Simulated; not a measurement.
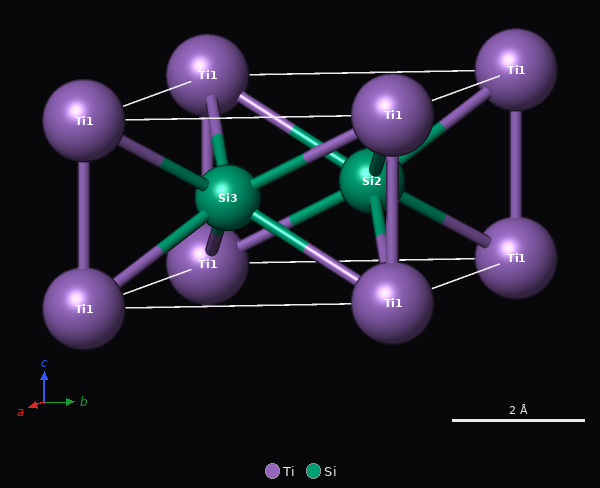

Fig. 1: The input geometry of the first run (ball-and-stick view of the cell of the calculation, seen slightly off an axis; atoms are numbered from 1 in the order of the input).

## What a change does: single-point calculation on TiSi2

System: TiSi2 (P6/mmm, 3 atoms in the cell).
Method of the first run: DFT PBE, scalar-relativistic, plane waves, PAW, no spin polarisation.

The structure was made by a generator, so it may or may not be a known phase. Text and figures count atoms from 1; the logs count them from 0 in places.

Input file, the first run:
```yaml
crystal:
  lattice:
    - [4.72346425, 0.0, 0.0]
    - [-2.36173212, 4.09064003, 0.0]
    - [0.0, 0.0, 2.89548358]
  atoms:
    - { symbol: Ti, position: [0.0, 0.0, 0.0] }
    - { symbol: Si, position: [0.33333333, 0.66666667, 0.5] }
    - { symbol: Si, position: [0.66666667, 0.33333333, 0.5] }
basis:
  ecutwfc: 420
kpoints:
  mp_grid: { grid: [6, 6, 6] }
hamiltonian:
  xc: pbe
scf:
  occupations: { method: gaussian, width: 0.1 }
  lower_state_search: "off"
output:
  forces: true
  stress: true
  eigenvalues: true
```

Command:
```bash
dft run input.yaml --threads 1 --pin off --max-ram 2048MiB --backend cpu --events-out ev --progress --plain --runs-dir out
```

Hardware: 1 thread of Arm Neoverse V1, 24 GiB of memory available, shared host.

Output, shortened to warnings, some set-up lines, iterations and results (the first run):
```
Basis set: ecut = 420 eV, 1095 PW (Γ), exchange–correlation on 64×64×40 points (8 copies of the dense FFT grid, shifted against one another)
Symmetry: 24 space group operations
k-points: 28 of 216
Initial density: superposition of atomic densities (neutral atoms: chi_scale 0, normalization atom), corrected by the library's trained network
[...]
SCF iter   1: F=—  HF=-3770.930677 eV  |F-HF|=—  |Δ(HF+E_count)|=         —  Δρ=6.24e-3  dr2=4.28e-2  ethr=1.77e-3  ⟨swp⟩=5.3  Hψ=4841  notcnv=0  defer=1
SCF iter   2: F=—  HF=-3770.929282 eV  |F-HF|=—  |Δ(HF+E_count)|=   1.40e-3  Δρ=4.91e-3  dr2=2.78e-2  ethr=2.14e-4  ⟨swp⟩=1.0  Hψ=728  notcnv=0  defer=1
SCF iter   3: F=—  HF=-3770.926725 eV  |F-HF|=—  |Δ(HF+E_count)|=   2.56e-3  Δρ=1.23e-3  dr2=1.32e-3  ethr=1.39e-4  ⟨swp⟩=1.0  Hψ=448  notcnv=0  defer=1
SCF iter   4: F=—  HF=-3770.926665 eV  |F-HF|=—  |Δ(HF+E_count)|=   5.98e-5  Δρ=2.14e-4  dr2=5.40e-5  ethr=6.61e-6  ⟨swp⟩=1.2  Hψ=452  notcnv=0  defer=1
SCF iter   5: F=—  HF=-3770.926668 eV  |F-HF|=—  |Δ(HF+E_count)|=   2.67e-6  Δρ=2.64e-5  dr2=3.13e-7  ethr=2.70e-7  ⟨swp⟩=1.1  Hψ=449  notcnv=0  defer=1
SCF iter   6: F=-3770.926667 eV  HF=-3770.926667 eV  |F-HF|=5.18e-8  |Δ(HF+E_count)|=   8.62e-8  Δρ=8.77e-6  dr2=6.63e-8  ethr=5.00e-10  ⟨swp⟩=7.2  Hψ=2171  notcnv=0
SCF 1 converged in 6 iterations: F = -3770.926667 eV  dr2 = 6.63e-8
SCF converged after 6 iterations
Free energy (F): -3770.926667 eV
Harris-Foulkes:  -3770.926667 eV  (|F-HF|=5.18e-8)
Internal energy: -3770.903246 eV  (E = F + TS)
E sigma→0 (E₀):  -3770.914957 eV
Entropy (-TS):   -0.023421 eV (-7.807 meV/atom)
Fermi energy:    9.209816 eV
--- Per-component energies (eV) ---
  E_band       = -179.242533
  E_kinetic    = 343.378350
  E_local      = -1188.038405  (includes V_loc(G=0)·N_el)
  E_nonlocal   = 58.700572
  E_hartree    = 496.253567
  E_xc         = -204.707432
  E_vxc        = -211.262422  (∫ρ·V_xc dr)
  E_paw        = -2071.778542  (= ΣΔE_a)
  E_vpaw       = -174.535023  (= ΣTr[D̂ρ^β])
  E_aug_tail   = 0.000125  (compensation charges beyond the density's cutoff)
  E_ewald      = -1204.711481
  E_smearing   = -0.023421  (= −TS)
  E_closure    = 0.000000  (closes the sum)
  Σ components = -3770.926667   (vs F -3770.926667, Δ=0.00e0)
--- Forces (eV/Å), atoms counted from 1 ---
  atom   1  Ti    -0.00000000    -0.00000000     0.00000000
  atom   2  Si     0.00000000     0.00000000    -0.00000000
  atom   3  Si    -0.00000000    -0.00000000     0.00000000
  max |Σ_I F_I| component: 1.11e-16 eV/Å
--- Stress (GPa, compression-positive) ---
      -16.682344       0.000000      -0.000000
        0.000000     -16.682344      -0.000000
       -0.000000      -0.000000     -22.618232
  P = ⅓ Tr σ = -18.6610 GPa (-186.610 kbar)
```

For the second run the input was changed thus:
```diff
-    - [4.72346425, 0.0, 0.0]
-    - [-2.36173212, 4.09064003, 0.0]
-    - [0.0, 0.0, 2.89548358]
+    - [4.3925398818, 0.0, 0.0]
+    - [-2.1962699409, 3.8040511248, 0.0]
+    - [0.0, 0.0, 2.5471127084]
-    - { symbol: Ti, position: [0.0, 0.0, 0.0] }
-    - { symbol: Si, position: [0.33333333, 0.66666667, 0.5] }
-    - { symbol: Si, position: [0.66666667, 0.33333333, 0.5] }
+    - { symbol: Ti, position: [0.0, 0.0, 0.0], spin: 1.0 }
+    - { symbol: Si, position: [0.3333333333, 0.6666666667, 0.5] }
+    - { symbol: Si, position: [0.6666666667, 0.3333333333, 0.5] }
+  populations: true
+magnetization:
+  spin_polarized: true
```

Predict how the results change.

With the same functional and potentials, the second run lies 368.8 meV per atom lower. The pressure goes from −18.66 to −0.05 GPa. The volume per atom goes from 18.65 to 14.19 Å³. With spin allowed, the absolute moment of the cell comes to 0.00 μB. The SCF takes 19 iterations against 6. The plane waves at Γ go from 1095 to 855. The two runs start from different initial densities, which also moves the count.

Output, shortened to warnings, some set-up lines, iterations and results (the second run):
```
WARN: the starting moments were not kept: the SCF closed with an absolute magnetisation of 6.9e-7 μB, where they sum to 1 μB in size (1 site). That is at most 0.1 of that sum. Measured as dr2_m measures the in/out step, that magnetisation stands 4.9e-14 eV from none, at or under the dr2_threshold of 1.0e-7 eV: it is no larger than a step whose dr2_m would equal this threshold. The system may hold …
Basis set: ecut = 420 eV, 855 PW (Γ), exchange–correlation on 60×60×36 points (8 copies of the dense FFT grid, shifted against one another)
Symmetry: 24 space group operations
k-points: 28 of 216
Initial density: superposition of atomic densities (chi_scale 0.1, normalization cell)
[...]
SCF iter   1: F=—  HF=-3772.142859 eV  |F-HF|=—  |Δ(HF+E_count)|=         —  Δρ=3.96e-2 (↑3.96e-2 ↓3.78e-2)  dr2=8.66e-1  dr2_m=4.40e-1  M=0.181 μB ∫|m|=0.282 μB  β_m=0.30  …
SCF iter   2: F=—  HF=-3772.100334 eV  |F-HF|=—  |Δ(HF+E_count)|=   4.25e-2  Δρ=3.07e-2 (↑3.07e-2 ↓2.80e-2)  dr2=4.92e-1  dr2_m=2.52e-1  M=0.141 μB ∫|m|=0.229 μB  β_m=0.30  …
SCF iter   3: F=—  HF=-3771.987949 eV  |F-HF|=—  |Δ(HF+E_count)|=   1.12e-1  Δρ=1.83e-2 (↑1.68e-2 ↓1.83e-2)  dr2=6.89e-3  dr2_m=1.17e-1  M=0.173 μB ∫|m|=0.240 μB  β_m=0.30  …
SCF iter   4: F=—  HF=-3772.004586 eV  |F-HF|=—  |Δ(HF+E_count)|=   1.66e-2  Δρ=1.38e-2 (↑1.38e-2 ↓1.36e-2)  dr2=2.28e-3  dr2_m=7.16e-2  M=0.138 μB ∫|m|=0.202 μB  β_m=0.30  …
SCF iter   5: F=—  HF=-3772.015293 eV  |F-HF|=—  |Δ(HF+E_count)|=   1.07e-2  Δρ=1.13e-2 (↑1.04e-2 ↓1.13e-2)  dr2=1.45e-3  dr2_m=4.62e-2  M=0.100 μB ∫|m|=0.162 μB  β_m=0.30  …
[... 10 lines ...]
SCF iter  16: F=-3772.032983 eV  HF=-3772.032983 eV  |F-HF|=1.18e-8  |Δ(HF+E_count)|=   1.15e-7  Δρ=6.32e-6 (↑6.32e-6 ↓2.09e-6)  dr2=2.13e-8  dr2_m=5.10e-9  M=-0.000 μB …
SCF iter  17: F=-3772.032983 eV  HF=-3772.032983 eV  |F-HF|=7.08e-10  |Δ(HF+E_count)|=   1.52e-8  Δρ=2.27e-6 (↑2.27e-6 ↓7.55e-7)  dr2=1.63e-9  dr2_m=7.44e-10  M=0.000 μB …
SCF iter  18: F=-3772.032983 eV  HF=-3772.032983 eV  |F-HF|=7.28e-12  |Δ(HF+E_count)|=   2.04e-9  Δρ=3.19e-7 (↑3.19e-7 ↓1.74e-7)  dr2=3.89e-11  dr2_m=2.01e-11  M=0.000 μB …
SCF iter  19: F=-3772.032983 eV  HF=-3772.032983 eV  |F-HF|=4.55e-13  |Δ(HF+E_count)|=  4.73e-11  Δρ=4.09e-8 (↑4.09e-8 ↓2.83e-8)  dr2=1.37e-12  dr2_m=2.71e-13  M=0.000 μB …
SCF 1 converged in 19 iterations: F = -3772.032983 eV  dr2 = 1.37e-12
SCF converged after 19 iterations
Magnetization: 0.0000 μB (10.0000 up, 10.0000 down)
Absolute magnetization: 0.0000 μB (∫|ρ↑−ρ↓|, with the PAW one-centre terms)
Spin contamination: 0.0000 ħ² per cell (⟨S²⟩ above its minimum at these occupations)
Per-site moments (μB) at R_I (Å): [(4.004141682897393e-9, 1.050683992215), (8.221730378120255e-8, 1.0461140593165759), (8.221730378120253e-8, 1.0461140593165759)]
Free energy (F): -3772.032983 eV
Harris-Foulkes:  -3772.032983 eV  (|F-HF|=4.55e-13)
Internal energy: -3772.024929 eV  (E = F + TS)
E sigma→0 (E₀):  -3772.028956 eV
Entropy (-TS):   -0.008054 eV (-2.685 meV/atom)
Fermi energy:    13.043051 eV
--- Per-component energies (eV) ---
  E_band       = -107.018018
  E_kinetic    = 360.221999
  E_local      = -1059.705861  (includes V_loc(G=0)·N_el)
  E_nonlocal   = 59.242848
  E_hartree    = 465.100090
  E_xc         = -211.174914
  E_vxc        = -220.047454  (∫ρ·V_xc dr)
  E_paw        = -2073.684851  (= ΣΔE_a)
  E_vpaw       = -176.929916  (= ΣTr[D̂ρ^β])
  E_aug_tail   = 0.000143  (compensation charges beyond the density's cutoff)
  E_ewald      = -1312.024382
  E_smearing   = -0.008054  (= −TS)
  E_closure    = -0.000000  (closes the sum)
  Σ components = -3772.032983   (vs F -3772.032983, Δ=0.00e0)
--- Forces (eV/Å), atoms counted from 1 ---
  atom   1  Ti     0.00000000     0.00000000     0.00000000
  atom   2  Si    -0.00000000    -0.00000000     0.00000000
  atom   3  Si    -0.00000000     0.00000000    -0.00000000
  max |Σ_I F_I| component: 5.55e-17 eV/Å
--- Stress (GPa, compression-positive) ---
       -0.031740       0.000000      -0.000000
        0.000000      -0.031740      -0.000000
       -0.000000      -0.000000      -0.088298
  P = ⅓ Tr σ = -0.0506 GPa (-0.506 kbar)
--- Löwdin populations: 3 sites ---
  site symbol       q [e]    m [muB]
     0     Ti     11.5622    -0.0000
     1     Si      4.1055     0.0000
     2     Si      4.1055     0.0000
  spilling = 0.011345 (of n_electrons = 20.000000)
```

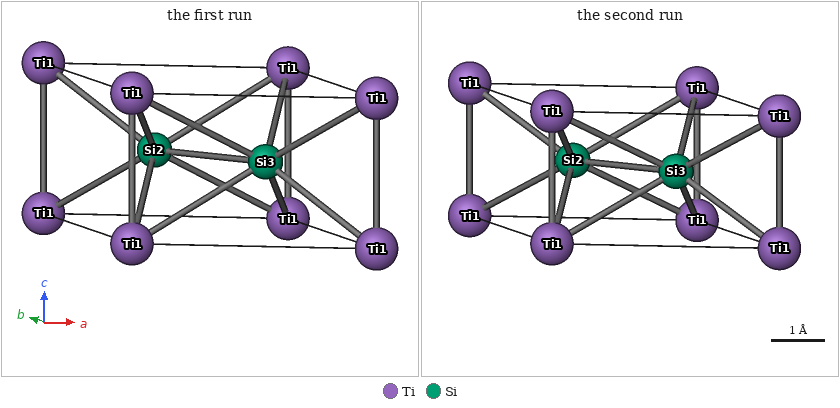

Fig. 2: The two input geometries at one scale (ball-and-stick view of the cell of the calculation, seen slightly off an axis). No atom moves by more than 0.005 Å relative to the cell. Cell: a = b 4.723 → 4.393 Å (−7.0 %), c 2.895 → 2.547 Å (−12.0 %). Volume −23.9 %. Among the contacts that change: Ti1–Ti1 2.895 → 2.547 Å, Si2–Si2 2.895 → 2.547 Å, Ti1–Si2 3.088 → 2.838 Å, Si2–Si3 2.727 → 2.536 Å.

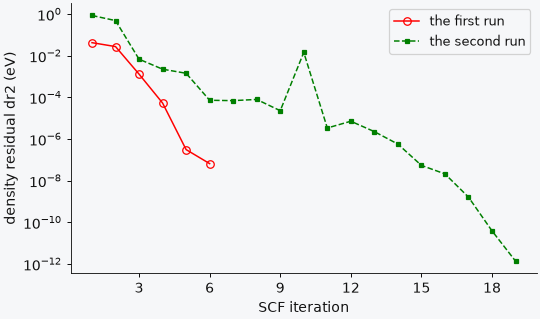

Fig. 3: Convergence of the two runs: density residual dr2 against the SCF iteration. The first run takes 6 iterations in all, and the second run takes 19.

The two runs side by side:

```csv
quantity,the first run,the second run
outcome,converged,converged
free energy per atom (eV),−1256.9756,−1257.3443
"energy per atom, smearing taken to zero (eV)",−1256.9717,−1257.3430
gap on the mesh (eV),0.00,0.00
pressure (GPa),−18.66,−0.05
volume per atom (Å³),18.65,14.19
largest force (eV/Å),0.000,0.000
SCF iterations,6,19
irreducible k-points,28,28
plane waves at Γ,1095,855
net moment of the cell (μB),–,0.00
absolute moment of the cell (μB),–,0.00
wall time (shared host),1.9 s,6.3 s
```

For the first run: The cell is under a tension of 18.7 GPa at this level, so it is not at its volume of zero pressure. For the second run: Warnings: starting moments were lost or changed.
